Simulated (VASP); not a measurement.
## Two runs on NaCl

System: NaCl (2 atoms in the cell).
Method of run 1: DFT, LDA, plane waves, PAW (VASP 6.6.1).

The structure was built on a prototype by a generator. 

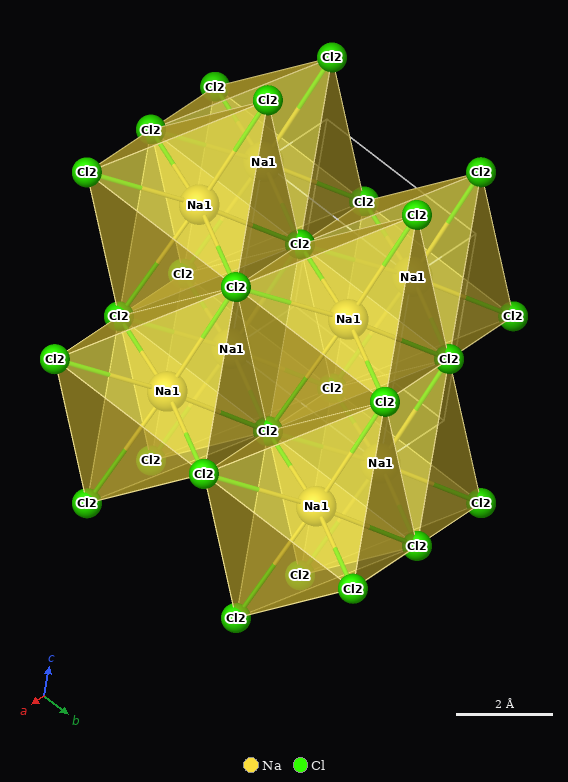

The structure as given in the input (polyhedral view of the reduced cell, repeated 2 × 1 × 1, seen slightly off an axis; polyhedra are completed across the faces of the cell; atoms are numbered from 1 in the order of the input).

## INCAR, run 1
```
ENCUT = 520.000000
SIGMA = 0.020000
EDIFF = 1.00e-07
GGA = CA
PREC = Accurate
IBRION = -1
ISIF = 2
ISMEAR = -1
NBANDS = 14
NELM = 120
NSW = 0
LASPH = .TRUE.
LCHARG = .TRUE.
LELF = .TRUE.
LWAVE = .FALSE.
LREAL = .FALSE.
```

## KPOINTS, run 1
```
KPOINTS created by Atomic Simulation Environment
0
Gamma
6 6 6
0 0 0
```

## POSCAR, run 1
```
Na Cl
 1.0000000000000000
    -0.0102000000000000    2.9649999999999999    2.8022999999999998
     2.7761000000000000    0.0036000000000000    2.7884000000000002
     2.7814999999999999    2.9565999999999999   -0.0018000000000000
 Na  Cl
   1   1
Cartesian
  2.8240693600000002  5.8994717000000003  2.8514768499999996
  2.7417148000000000  2.8577076399999997  2.7143541400000002
```

Command:
```bash
mpirun -np 1 vasp_std
```

Hardware: 1 CPU thread, shared host.

## OSZICAR and lines of OUTCAR (run 1)
```
N       E                     dE             d eps       ncg     rms          rms(c)
DAV:   1     0.935236126152E+02    0.93524E+02   -0.66803E+03  3136   0.105E+03
DAV:   2     0.460757684513E+00   -0.93063E+02   -0.85991E+02  3446   0.257E+02
DAV:   3    -0.739591618707E+01   -0.78567E+01   -0.78078E+01  4000   0.693E+01
DAV:   4    -0.752019889175E+01   -0.12428E+00   -0.12423E+00  3802   0.943E+00
DAV:   5    -0.752273387138E+01   -0.25350E-02   -0.25348E-02  4110   0.139E+00    0.205E+00
DAV:   6    -0.733327117710E+01    0.18946E+00   -0.30205E-01  3954   0.333E+00    0.148E+00
DAV:   7    -0.731196346806E+01    0.21308E-01   -0.55433E-02  4502   0.139E+00    0.965E-01
DAV:   8    -0.731012935178E+01    0.18341E-02   -0.53251E-03  3802   0.665E-01    0.284E-01
DAV:   9    -0.731001659510E+01    0.11276E-03   -0.21685E-04  3934   0.108E-01    0.150E-01
DAV:  10    -0.731001501809E+01    0.15770E-05   -0.11815E-04  3982   0.816E-02    0.948E-03
DAV:  11    -0.731001409590E+01    0.92218E-06   -0.57809E-06  4024   0.245E-02    0.358E-03
DAV:  12    -0.731001408653E+01    0.93742E-08   -0.38959E-07  3892   0.572E-03
   1 F= -.73100141E+01 E0= -.73100141E+01  d E =-.386915E-10
[... from OUTCAR:]
   NELECT =      14.0000    total number of electrons
 E-fermi :  -0.7105
  free  energy   TOTEN  =        -7.3100140865 eV
  energy  without entropy=       -7.3100140865  energy(sigma->0) =       -7.31001409
```

The input of run 2 differs as follows (lines with − go, lines with + come):
```diff
-NELM = 120
-LCHARG = .TRUE.
-LELF = .TRUE.
+LCHARG = .FALSE.
+NELECT = 13.9
+NELM = 80
```

What does this change do to the results?

The total energies belong to different systems, so their difference says nothing on which is more stable or more accurate. The pressure goes from −2.43 to −4.35 GPa. A charged cell is computed with a uniform neutralising background, so its energy and pressure depend on the cell and aren't those of a real crystal. The number of SCF iterations is the same.

## OSZICAR and lines of OUTCAR (run 2)
```
N       E                     dE             d eps       ncg     rms          rms(c)
DAV:   1     0.924943943000E+02    0.92494E+02   -0.62023E+03  3136   0.966E+02
DAV:   2     0.485836043816E+00   -0.92009E+02   -0.85370E+02  3446   0.256E+02
DAV:   3    -0.719052642171E+01   -0.76764E+01   -0.76171E+01  4000   0.685E+01
DAV:   4    -0.731342058225E+01   -0.12289E+00   -0.12282E+00  3802   0.934E+00
DAV:   5    -0.731593379586E+01   -0.25132E-02   -0.25130E-02  4110   0.138E+00    0.180E+00
DAV:   6    -0.720921409395E+01    0.10672E+00   -0.17025E-01  3966   0.281E+00    0.130E+00
DAV:   7    -0.719164514107E+01    0.17569E-01   -0.50768E-02  4388   0.132E+00    0.791E-01
DAV:   8    -0.719082173142E+01    0.82341E-03   -0.57035E-03  3808   0.591E-01    0.228E-01
DAV:   9    -0.719054471482E+01    0.27702E-03   -0.56635E-04  3976   0.158E-01    0.961E-02
DAV:  10    -0.719054563474E+01   -0.91992E-06   -0.11234E-04  3954   0.731E-02    0.120E-02
DAV:  11    -0.719054533203E+01    0.30271E-06   -0.40417E-06  3994   0.181E-02    0.189E-03
DAV:  12    -0.719054534598E+01   -0.13952E-07   -0.18618E-07  3880   0.369E-03
   1 F= -.71905453E+01 E0= -.71891215E+01  d E =-.284760E-02
[... from OUTCAR:]
   NELECT =      13.9000    total number of electrons
 E-fermi :  -1.2876
  free  energy   TOTEN  =        -7.1905453460 eV
  energy  without entropy=       -7.1876977445  energy(sigma->0) =       -7.18912155
```

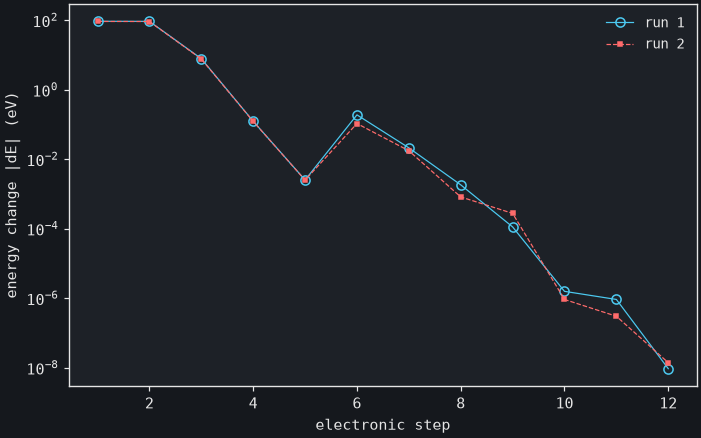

Convergence of the two runs: energy change |dE| against the electronic step. Run 1 takes 12 steps in all, and run 2 takes 12.

## The two runs side by side

```tsv
quantity	run 1	run 2
outcome	converged	converged
free energy per atom (eV)	−3.6550	−3.5953
energy per atom, smearing taken to zero (eV)	−3.6550	−3.5946
gap on the mesh (eV)	4.59	–
pressure (GPa)	−2.43	−4.35
largest force (eV/Å)	0.218	0.224
SCF iterations	12	12
irreducible k-points	112	112
```

For run 2: These settings are looser than, or depart from, a standard set-up, so the numbers are not reference values for this system.

Of two timed runs behind this (inputs of 2 atoms), the shorter needed 43 s of wall time and the longer 56 s, on one MPI rank of Intel Xeon Platinum 8488C. Of these: LDA single point, 56 s. The machines were shared with other jobs, which can slow a run.
